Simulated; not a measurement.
# NaYbSe2: geometry relaxation (part 1 of 2)

System: NaYbSe2 (4 atoms in the cell).
Method: DFT PBE+U, scalar-relativistic, plane waves, PAW, Ueff = 6 eV on Yb f, spin-polarised.

Figures and captions count atoms from 1; the log counts them from 0 in places.

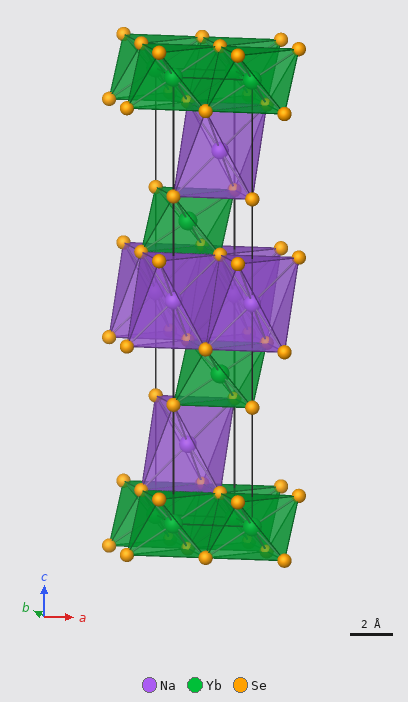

**Figure 1.** The structure as given in the input (polyhedral view of the cell 3 times as large as that of the calculation, set on its symmetry axes, seen slightly off an axis; polyhedra are completed across the faces of the cell).

## Input file
```yaml
crystal:
  lattice:
    - [1.9871815609, 1.1472998091, 7.2142273702]
    - [-1.9871815609, 1.1472998091, 7.2142273702]
    - [0.0, -2.2945996183, 7.2142273702]
  atoms:
    - { symbol: Na, position: [0.5, 0.5, 0.5] }
    - { symbol: Yb, position: [0.0, 0.0, 0.0], spin: 0.89 }
    - { symbol: Se, position: [0.2667, 0.2667, 0.2667] }
    - { symbol: Se, position: [0.7333, 0.7333, 0.7333] }
basis:
  ecutwfc: 420
  ecutrho_ratio: 4
kpoints:
  mp_grid: { grid: [8, 8, 8] }
hamiltonian:
  xc: pbe
  hubbard: { sites: [{ species: Yb, l: f, u_eff: 6.0 }] }
scf:
  occupations: { method: gaussian, width: 0.05 }
  lower_state_search: "off"
output:
  forces: true
  stress: true
  eigenvalues: true
  populations: true
magnetization:
  spin_polarized: true
relax:
  f_tol: 0.015
  max_steps: 40
  cell: { stress_tol: 0.15, fix: [volume] }
checkpoint:
  read: start.run
  write: ck
  compress: false
  write_wavefunctions: false
  write_every: 100000
```

Run as:
```bash
dft run input.yaml --threads 4 --pin off --max-ram 6144MiB --backend cpu --events-out ev --progress --plain --runs-dir out
```

## What the program printed
```
Warning: checkpoint.read: spin seed differs: saved 7600948852c8…, current 7a9f0558b896…; the loaded state replaces the seed-built initial guess (but the starting_ns of a DFT+U solve that opens without the state's occupation matrices), so the run may converge into the producing seed's basin, or, where the symmetry group that follows from this deck's starting moments and starting_ns does not hold the saved magnetisation, lose that magnetisation at its first build. Where atoms have moved since the state was saved, this difference can also decide whether moments are moved with them. A self-consistent run of this deck without the state starts from its starting moments and, under a DFT+U term, its starting_ns
basis.fft_grid_basis auto: the FFT boxes are laid along the combinations [[1, 0, -1], [0, 1, -1], [0, 0, 1]] of the cell's own vectors, 3.974, 3.974 and 7.570 Å long. The dense box has 27×27×54 points. Along the cell's own vectors, as sized, it would have 54×54×54, 4.00 times as many. Of the 12 symmetry operations that the crystal satisfies within crystal.symmetry.tolerance (time reversal apart; of a slab, those that keep its plane) the dense box along the cell's own vectors carries 12, and the one as laid loses 8 of those. basis.fft_grid_basis: typed keeps the cell's own vectors: state it where this run's energies or levels are differenced outside the engine with another run's, or held beside a run that keeps those vectors.
Na: projections on atomic orbitals take those of the free atom [He] 2s2 2p6 3s1, of charge +0.00 (hamiltonian.pseudopotentials.projection_atoms); the dataset's partial waves leave at most 1.8e-8 of an orbital's norm unspanned inside its sphere
Yb: projections on atomic orbitals take those of the free atom [Kr 4d10] 4f14 5s2 5p6 5d0 6s2, of charge +0.00 (hamiltonian.pseudopotentials.projection_atoms); the dataset's partial waves leave at most 1.5e-4 of an orbital's norm unspanned inside its sphere
Se: projections on atomic orbitals take those of the free atom [Ar] 3d10 4s2 4p4, of charge +0.00 (hamiltonian.pseudopotentials.projection_atoms); the dataset's partial waves leave at most 2.3e-6 of an orbital's norm unspanned inside its sphere
Engine: dft, aarch64-unknown-linux-gnu
Pseudopotentials: kind: paw
Pseudopotential: Na, paw, valence charge 9, recommended cutoff 420 eV (normal), Na.paw
Pseudopotential: Yb, paw, valence charge 24, recommended cutoff 420 eV (normal), Yb.paw
Pseudopotential: Se, paw, valence charge 16, recommended cutoff 420 eV (normal), Se.paw
Functional definition: PBE
  parameter kappa = 0.804
  parameter beta = 0.06672455060314922
  exchange = pbe_x(kappa = kappa, mu = beta*pi^2/3)
  correlation = pbe_c(beta = beta)
Crystal: 4 atoms, lattice volume = 98.686 Å³
Basis set: ecut = 420 eV, 1975 PW (Γ), FFT grids on a1−a3, a2−a3, a3, exchange–correlation on 54×54×108 points (8 copies of the dense FFT grid, shifted against one another)
Bands: 40, of which v1, the nominal top of the filled ones, is band 33 counted from 1 (32 counted from 0)
Symmetry: 12 space group operations
Space group: R-3m (ITA 166), of the structure as read, at distance tolerance 4.6e-5 Å
Magnetic group: BNS 166.97 (UNI 1327), of the structure as read, at distance tolerance 4.6e-5 Å
k-points: 65 of 512
Non-local potential: Na, projectors of the file, l = 0: 3, l = 1: 2, l = 2: 1
Non-local potential: Yb, projectors of the file, l = 0: 3, l = 1: 2, l = 2: 2, l = 3: 3
Non-local potential: Se, projectors of the file, l = 0: 2, l = 1: 2, l = 2: 3, l = 3: 1
PAW form: soft (Blöchl's): semilocal exchange-correlation on the pseudo side does not see the compensation charge
PAW one-centre angular grid: Na, 110 points (default); XC on 64 Gauss nodes
PAW one-centre angular grid: Yb, 590 points (default); XC on 64 Gauss nodes
PAW one-centre angular grid: Se, 590 points (default); XC on 64 Gauss nodes
Initial density: read from a saved state, or passed on in memory by an earlier SCF of this step, an earlier step, the calling program or the single point that the run made first
Starting moments: Σ|m| = 0.89 μB on 1 of 4 sites; this step starts from the density that it was given
Initial wavefunctions: pseudopotential atomic-orbital guess
Functional: x = pbe(κ = 0.804, μ = 0.2195149727645171), c = pbe(β = 0.06672455060314922)
iter 1 solved again at ethr=9.04e-8 eV; its pass at ethr=3.10e-3 eV (dr2=5.88e-5 eV) is discarded
SCF iter   1: F=—  HF=-26224.103604 eV  |F-HF|=—  |Δ(HF+E_count)|=         —  Δρ=3.53e-6 (↑5.38e-7 ↓3.53e-6)  dr2=1.82e-8  dr2_m=2.70e-9  M=0.938 μB ∫|m|=0.962 μB  β_m=0.30  ethr=9.04e-8  ⟨swp⟩=4.0  Hψ=38361  notcnv=0
eigensolver tolerance schedule: the retry pair's looser diagonalisation over-reported the residual by 3233.58 of it (diagonalisation noise at 0.10 of the residual, at the tolerance the schedule requests for it); recorded, not acted on — ethr = c·dr2/N_el stays at c = 1.0e-1
preconditioner: auto → Resta (q_TF=auto, 2.545 Å⁻¹)  ε∞=3.4  [insulator: Δε(μ)=0.095 eV  Ē_g=15.345 eV  σ=0.050 eV  W_gap=0.65  n_scr=28 (ndim 8)  ℏωp=23.9 eV  f_vac=0.135  D(μ)=2.59/eV (n_scr^D=22)  ε∞_Penn≈3.4]
spin=Collinear: Resta preconditioning applied to the charge; magnetization (m = ρ↑ − ρ↓) channel mixes plain (no charge-response kernel on spin).
SCF iter   2: F=-26224.103604 eV  HF=-26224.103604 eV  |F-HF|=2.64e-9  |Δ(HF+E_count)|=   1.77e-7  Δρ=9.53e-7 (↑3.37e-7 ↓9.53e-7)  dr2=1.11e-9  dr2_m=1.41e-10  M=0.938 μB ∫|m|=0.962 μB  ethr=2.79e-11  ⟨swp⟩=8.1  Hψ=27635  notcnv=0
SCF 1 converged in 2 iterations: F = -26224.103604 eV  dr2 = 1.11e-9
  greatest PAW one-centre occupation: 1.000 electrons in one spin orbital (limit 2), on the Se atom at site 3 (counted from 0), in its partial waves of l = 2
relax step   1: F+E_penalty+E_count = -26224.10360368 eV  Δ(F+E_penalty+E_count) = +0.000e0 eV  max|allowed force component| = 1.623e0 eV/Å  Δτ_max = 0.0000 Å  P = +6.206 GPa  Ω = 98.686 Å³  fix = [volume]  reactions: volume +6.206 GPa  (2 SCF iters, dr2 threshold 1.00e-7 eV, accepted)
Basis set: ecut = 420 eV, 1961 PW (Γ), FFT grids on a1−a3, a2−a3, a3, exchange–correlation on 54×54×108 points (8 copies of the dense FFT grid, shifted against one another)
Initial density: handed on by an earlier stage of this run
Initial wavefunctions: those handed on with the density
iter 1 solved again at ethr=1.56e-4 eV; its pass at ethr=3.10e-3 eV (dr2=1.01e-1 eV) is discarded
SCF iter   1: F=—  HF=-26224.472915 eV  |F-HF|=—  |Δ(HF+E_count)|=         —  Δρ=9.32e-3 (↑5.55e-3 ↓9.32e-3)  dr2=9.94e-2  dr2_m=1.34e-2  M=0.854 μB ∫|m|=0.876 μB  β_m=0.30  ethr=1.56e-4  ⟨swp⟩=2.1  Hψ=27378  notcnv=0
preconditioner: auto → Kerker (q_TF=auto, 2.545 Å⁻¹)  [metal: Δε(μ)=0.002 eV  Ē_g=15.303 eV  σ=0.050 eV  W_gap=0.03  n_scr=28 (ndim 8)  ℏωp=23.9 eV  f_vac=0.095  D(μ)=6.25/eV (n_scr^D=60)]
spin=Collinear: Kerker preconditioning applied to the charge; magnetization (m = ρ↑ − ρ↓) channel mixes plain (no charge-response kernel on spin).
SCF iter   2: F=—  HF=-26224.472620 eV  |F-HF|=—  |Δ(HF+E_count)|=   2.95e-4  Δρ=9.71e-3 (↑4.08e-3 ↓9.71e-3)  dr2=1.96e-1  dr2_m=1.56e-2  M=0.946 μB ∫|m|=0.969 μB  β_m=0.24  ethr=1.53e-4  ⟨swp⟩=3.2  Hψ=8585  notcnv=0  defer=2
preconditioner: auto → Resta (q_TF=auto, 2.545 Å⁻¹)  ε∞=3.5  [insulator: Δε(μ)=0.076 eV  Ē_g=15.209 eV  σ=0.050 eV  W_gap=0.56  n_scr=28 (ndim 8)  ℏωp=23.9 eV  f_vac=0.095  D(μ)=2.87/eV (n_scr^D=22)  ε∞_Penn≈3.5]
spin=Collinear: Resta preconditioning applied to the charge; magnetization (m = ρ↑ − ρ↓) channel mixes plain (no charge-response kernel on spin).
SCF iter   3: F=—  HF=-26224.458160 eV  |F-HF|=—  |Δ(HF+E_count)|=   1.45e-2  Δρ=9.36e-3 (↑3.71e-3 ↓9.36e-3)  dr2=8.14e-2  dr2_m=1.78e-2  M=0.832 μB ∫|m|=0.853 μB  β_m=0.13  ethr=1.53e-4  ⟨swp⟩=2.7  Hψ=8745  notcnv=0  defer=268
SCF iter   4: F=—  HF=-26224.455582 eV  |F-HF|=—  |Δ(HF+E_count)|=   2.58e-3  Δρ=9.98e-3 (↑2.89e-3 ↓9.98e-3)  dr2=9.26e-2  dr2_m=2.11e-2  M=0.811 μB ∫|m|=0.833 μB  β_m=0.13  ethr=1.25e-4  ⟨swp⟩=1.5  Hψ=5106  notcnv=0  defer=268
SCF iter   5: F=—  HF=-26224.450769 eV  |F-HF|=—  |Δ(HF+E_count)|=   4.81e-3  Δρ=2.84e-3 (↑1.78e-3 ↓2.84e-3)  dr2=2.28e-2  dr2_m=7.31e-4  M=0.902 μB ∫|m|=0.924 μB  β_m=0.40  ethr=1.25e-4  ⟨swp⟩=2.2  Hψ=7233  notcnv=0  defer=268
SCF iter   6: F=—  HF=-26224.451177 eV  |F-HF|=—  |Δ(HF+E_count)|=   4.08e-4  Δρ=5.58e-3 (↑1.03e-3 ↓5.58e-3)  dr2=2.72e-2  dr2_m=8.52e-3  M=0.823 μB ∫|m|=0.844 μB  β_m=0.70  ethr=3.50e-5  ⟨swp⟩=2.9  Hψ=10706  notcnv=0  defer=281
SCF iter   7: F=—  HF=-26224.452989 eV  |F-HF|=—  |Δ(HF+E_count)|=   1.81e-3  Δρ=4.42e-3 (↑7.68e-4 ↓4.42e-3)  dr2=1.85e-2  dr2_m=5.48e-3  M=0.815 μB ∫|m|=0.836 μB  β_m=0.85  ethr=3.50e-5  ⟨swp⟩=1.9  Hψ=5835  notcnv=0  defer=281
SCF iter   8: F=—  HF=-26224.457097 eV  |F-HF|=—  |Δ(HF+E_count)|=   4.11e-3  Δρ=7.01e-3 (↑7.22e-4 ↓7.01e-3)  dr2=5.22e-2  dr2_m=1.12e-2  M=0.765 μB ∫|m|=0.786 μB  β_m=0.51  ethr=2.85e-5  ⟨swp⟩=1.8  Hψ=5249  notcnv=0  defer=281  recentre
SCF iter   9: F=—  HF=-26224.454378 eV  |F-HF|=—  |Δ(HF+E_count)|=   2.72e-3  Δρ=2.67e-3 (↑4.03e-4 ↓2.67e-3)  dr2=7.02e-3  dr2_m=2.00e-3  M=0.804 μB ∫|m|=0.824 μB  β_m=0.82  ethr=2.85e-5  ⟨swp⟩=2.0  Hψ=6822  notcnv=0  defer=280
SCF iter  10: F=—  HF=-26224.454814 eV  |F-HF|=—  |Δ(HF+E_count)|=   4.36e-4  Δρ=1.67e-4 (↑1.23e-4 ↓1.67e-4)  dr2=2.23e-5  dr2_m=1.68e-5  M=0.804 μB ∫|m|=0.824 μB  β_m=0.83  ethr=1.08e-5  ⟨swp⟩=2.7  Hψ=10418  notcnv=0  defer=280
SCF iter  11: F=—  HF=-26224.454820 eV  |F-HF|=—  |Δ(HF+E_count)|=   6.72e-6  Δρ=3.51e-4 (↑4.24e-5 ↓3.51e-4)  dr2=1.31e-4  dr2_m=3.34e-5  M=0.803 μB ∫|m|=0.824 μB  β_m=0.83  ethr=3.44e-8  ⟨swp⟩=3.0  Hψ=12302  notcnv=0  defer=280
SCF iter  12: F=—  HF=-26224.454832 eV  |F-HF|=—  |Δ(HF+E_count)|=   1.12e-5  Δρ=2.08e-4 (↑1.11e-5 ↓2.08e-4)  dr2=4.64e-5  dr2_m=1.05e-5  M=0.803 μB ∫|m|=0.823 μB  β_m=0.91  ethr=3.44e-8  ⟨swp⟩=3.0  Hψ=10164  notcnv=0  defer=280
SCF iter  13: F=—  HF=-26224.454833 eV  |F-HF|=—  |Δ(HF+E_count)|=   1.80e-6  Δρ=9.46e-5 (↑6.14e-6 ↓9.46e-5)  dr2=1.10e-5  dr2_m=1.88e-6  M=0.802 μB ∫|m|=0.823 μB  β_m=0.81  ethr=3.44e-8  ⟨swp⟩=2.9  Hψ=10106  notcnv=0  defer=280
SCF iter  14: F=—  HF=-26224.454833 eV  |F-HF|=—  |Δ(HF+E_count)|=   5.36e-7  Δρ=6.72e-5 (↑9.83e-6 ↓6.72e-5)  dr2=5.04e-6  dr2_m=1.07e-6  M=0.804 μB ∫|m|=0.825 μB  β_m=0.90  ethr=1.69e-8  ⟨swp⟩=2.1  Hψ=7519  notcnv=0  defer=280
SCF iter  15: F=—  HF=-26224.454833 eV  |F-HF|=—  |Δ(HF+E_count)|=   1.24e-7  Δρ=4.81e-5 (↑6.40e-6 ↓4.81e-5)  dr2=2.64e-6  dr2_m=5.08e-7  M=0.804 μB ∫|m|=0.825 μB  β_m=0.95  ethr=7.76e-9  ⟨swp⟩=2.0  Hψ=7046  notcnv=0  defer=280
iter 16 did not close the SCF: its close was put off until two iterations running show no level that it waits for move by more than its bar (scf_convergence_deferred on its scf_iter line)
SCF iter  16: F=-26224.454833 eV  HF=-26224.454833 eV  |F-HF|=1.93e-10  |Δ(HF+E_count)|=   5.33e-8  Δρ=1.06e-6 (↑1.06e-6 ↓6.23e-7)  dr2=1.25e-9  dr2_m=3.38e-10  M=0.804 μB ∫|m|=0.825 μB  β_m=0.98  ethr=6.15e-10  ⟨swp⟩=10.4  Hψ=30519  notcnv=0
iter 17 did not close the SCF: its close was put off until two iterations running show no level that it waits for move by more than its bar (scf_convergence_deferred on its scf_iter line)
SCF iter  17: F=-26224.454833 eV  HF=-26224.454833 eV  |F-HF|=3.26e-9  |Δ(HF+E_count)|=   7.49e-9  Δρ=1.96e-6 (↑3.66e-7 ↓1.96e-6)  dr2=3.89e-9  dr2_m=1.06e-9  M=0.804 μB ∫|m|=0.825 μB  β_m=0.98  ethr=1.92e-12  ⟨swp⟩=2.0  Hψ=20997  notcnv=0
SCF iter  18: F=-26224.454833 eV  HF=-26224.454833 eV  |F-HF|=1.19e-9  |Δ(HF+E_count)|=   1.41e-9  Δρ=1.09e-6 (↑2.20e-7 ↓1.09e-6)  dr2=1.20e-9  dr2_m=2.54e-10  M=0.804 μB ∫|m|=0.825 μB  ethr=1.92e-12  ⟨swp⟩=2.0  Hψ=19158  notcnv=0
SCF 2 converged in 18 iterations: F = -26224.454833 eV  dr2 = 1.20e-9
[... from here on the iterations of each SCF are left out, up to the last one ...]
relax step   2: F+E_penalty+E_count = -26224.45483285 eV  Δ(F+E_penalty+E_count) = -3.512e-1 eV  max|allowed force component| = 1.585e-1 eV/Å  Δτ_max = 0.1961 Å  P = +2.339 GPa  Ω = 98.686 Å³  energy of the carried Pulay correction = +2.926e-18 eV  fix = [volume]  reactions: volume +2.339 GPa  (18 SCF iters, dr2 threshold 4.00e-7 eV, accepted)
Basis set: ecut = 420 eV, 1931 PW (Γ), FFT grids on a1−a3, a2−a3, a3, exchange–correlation on 54×54×108 points (8 copies of the dense FFT grid, shifted against one another)
preconditioner: auto → Kerker (q_TF=auto, 2.545 Å⁻¹)  [metal: Δε(μ)=0.004 eV  Ē_g=15.022 eV  σ=0.050 eV  W_gap=0.04  n_scr=28 (ndim 8)  ℏωp=23.9 eV  f_vac=0.082  D(μ)=5.27/eV (n_scr^D=48)]
spin=Collinear: Kerker preconditioning applied to the charge; magnetization (m = ρ↑ − ρ↓) channel mixes plain (no charge-response kernel on spin).
SCF 3 converged in 19 iterations: F = -26224.496820 eV  dr2 = 8.43e-9
relax step   3: F+E_penalty+E_count = -26224.49681972 eV  Δ(F+E_penalty+E_count) = -4.199e-2 eV  max|allowed force component| = 6.714e-2 eV/Å  Δτ_max = 0.0190 Å  P = +1.891 GPa  Ω = 98.686 Å³  energy of the carried Pulay correction = +1.361e-16 eV  fix = [volume]  reactions: volume +1.891 GPa  (19 SCF iters, dr2 threshold 4.00e-7 eV, accepted)
Basis set: ecut = 420 eV, 1925 PW (Γ), FFT grids on a1−a3, a2−a3, a3, exchange–correlation on 54×54×108 points (8 copies of the dense FFT grid, shifted against one another)
preconditioner: auto → Kerker (q_TF=auto, 2.545 Å⁻¹)  [metal: Δε(μ)=0.002 eV  Ē_g=15.025 eV  σ=0.050 eV  W_gap=0.02  n_scr=28 (ndim 8)  ℏωp=23.9 eV  f_vac=0.079  D(μ)=5.23/eV (n_scr^D=48)]
spin=Collinear: Kerker preconditioning applied to the charge; magnetization (m = ρ↑ − ρ↓) channel mixes plain (no charge-response kernel on spin).
SCF 4 converged in 16 iterations: F = -26224.501095 eV  dr2 = 3.59e-9
relax step   4: F+E_penalty+E_count = -26224.50109531 eV  Δ(F+E_penalty+E_count) = -4.276e-3 eV  max|allowed force component| = 1.447e-2 eV/Å  Δτ_max = 0.0112 Å  P = +1.709 GPa  Ω = 98.686 Å³  energy of the carried Pulay correction = +2.926e-18 eV  fix = [volume]  reactions: volume +1.709 GPa  (16 SCF iters, dr2 threshold 4.00e-7 eV, accepted)
Basis set: ecut = 420 eV, 1925 PW (Γ), FFT grids on a1−a3, a2−a3, a3, exchange–correlation on 60×60×100 points (8 copies of the dense FFT grid, shifted against one another)
Initial wavefunctions: pseudopotential atomic-orbital guess (no wavefunctions were taken with the density)
iter 1 solved again at ethr=5.15e-8 eV; its pass at ethr=3.10e-3 eV (dr2=3.35e-5 eV) is discarded
```

The PBE+U fixed-volume relaxation behind this (4 atoms in its input) needed 2.3 min on 4 threads of Arm Neoverse N1, with a peak memory of 0.96 GiB. The host was shared with other jobs. The program was a development build.
